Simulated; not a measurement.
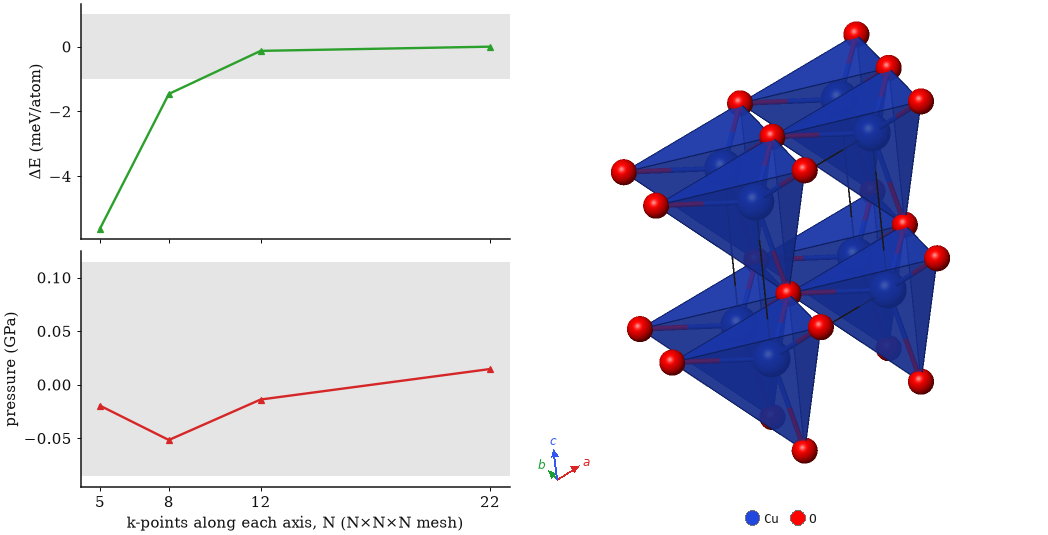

Beside the plot: the structure.

Convergence test: the k-point mesh is varied and all else is held.
The run: CuO (F-43m, 2 atoms in the cell), by DFT, PBE, PAW with the program's default frozen-core files, scalar-relativistic; cutoff 420 eV, Fermi–Dirac smearing of 0.05 eV.
ΔE is the free energy less its value at the densest setting, 22×22×22.
Dashed lines or grey bands mark the tolerance: 1 meV/atom and 0.1 GPa.

> What is enough for the free energy to 1 meV/atom?

The free energy is within 1 meV/atom of the densest setting's value from 12×12×12 on. It is off by −5.6 meV/atom at 5×5×5 and −1.5 meV/atom at 8×8×8.

> How does the pressure behave (tolerance 0.1 GPa)?

The pressure is within 0.1 GPa of the densest setting's value at every setting shown, 5×5×5 included. The largest deviation is 0.07 GPa.

Time and hardware: 4 timed runs behind this (inputs of 2 atoms) took 1.6 to 14 s of wall time each, on one thread of Arm Neoverse V2. The hosts were shared with other jobs. The program was a development build.
